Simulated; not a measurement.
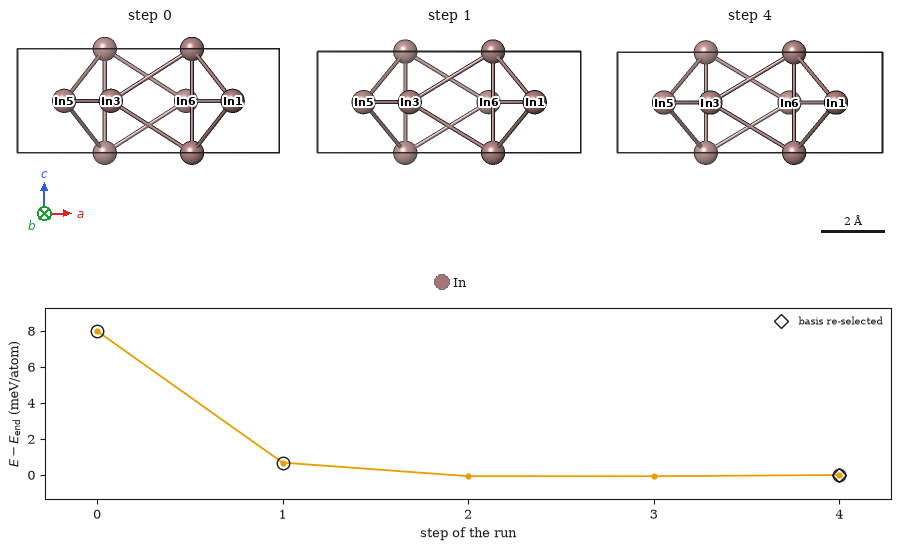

Frames of a relaxation of solid In (a generated structure, set up in P6/mmm), marked on the history of the run. A ball-and-stick model of the cell of the calculation, seen along the b axis.

Method: DFT PBE, scalar-relativistic, plane waves, PAW.

Input
```yaml
crystal:
  lattice:
    - [9.6412776546, 0.0, 0.0]
    - [-4.8206388273, 8.3495913738, 0.0]
    - [0.0, 0.0, 3.3132288588]
  atoms:
    - { symbol: In, position: [0.8217200802, 0.1782799198, 0.5] }
    - { symbol: In, position: [0.8217200802, 0.6434401603, 0.5] }
    - { symbol: In, position: [0.3565598397, 0.1782799198, 0.5] }
    - { symbol: In, position: [0.1782799198, 0.8217200802, 0.5] }
    - { symbol: In, position: [0.1782799198, 0.3565598397, 0.5] }
    - { symbol: In, position: [0.6434401603, 0.8217200802, 0.5] }
    - { symbol: In, position: [0.3333333333, 0.6666666667, 0.0] }
    - { symbol: In, position: [0.6666666667, 0.3333333333, 0.0] }
basis:
  ecutwfc: 420
kpoints:
  mp_grid: { grid: [6, 6, 12] }
hamiltonian:
  xc: pbe
scf:
  occupations: { method: gaussian, width: 0.1 }
output:
  forces: true
  stress: true
  eigenvalues: true
  write_density: true
  write_potential: true
  elf: true
  volumetric_format: npy
relax:
  adjacent_minimum: "off"
  f_tol: 0.01
  max_steps: 80
  cell: { stress_tol: 0.05 }
```

Command:
```bash
dft run input.yaml --threads 1 --pin off --max-ram 2560MiB --backend cpu --events-out ev --progress --plain --runs-dir out
```

What happens along the run?

The largest moves relative to the cell, 0.048 Å, are those of In1, In2, In3, In4, In5 and In6. In1 goes along [1 −1 0]. The volume changes by −1.0 %, with a = b 9.641 → 9.758 Å (+1.2 %), c 3.313 → 3.203 Å (−3.3 %). Near-neighbour distances that change, for instance: In1–In1 3.313 → 3.203 Å, In1–In8 3.074 → 3.112 Å, In1–In5 2.977 → 2.965 Å. Bond angles that change, for instance: In7–In5–In7 65.2° → 61.9°. The space group stays P6/mmm (No. 191). After 3 accepted moves (4 points after the start) the energy has fallen by 8.0 meV per atom. Largest force component: 0.15 eV/Å at the start, 0.00015 eV/Å at the end. The pressure goes from −0.32 to −0.02 GPa. The SCF was repeated once at an unchanged geometry on a basis and grid sized afresh for the cell, which shifted the energy by 0.1 meV per atom at most. Cost: 2.3 min on 1 thread of Intel(R) Xeon(R) 6975P-C (Granite Rapids), on a shared host, peak memory 0.94 GiB. Energy changes below include the shifts from bases selected anew. From step 0 to 1: In atoms move most (0.05 Å), volume −1.4 %, energy −7.3 meV per atom. From step 1 to 4: volume +0.4 %, energy −0.7 meV per atom.
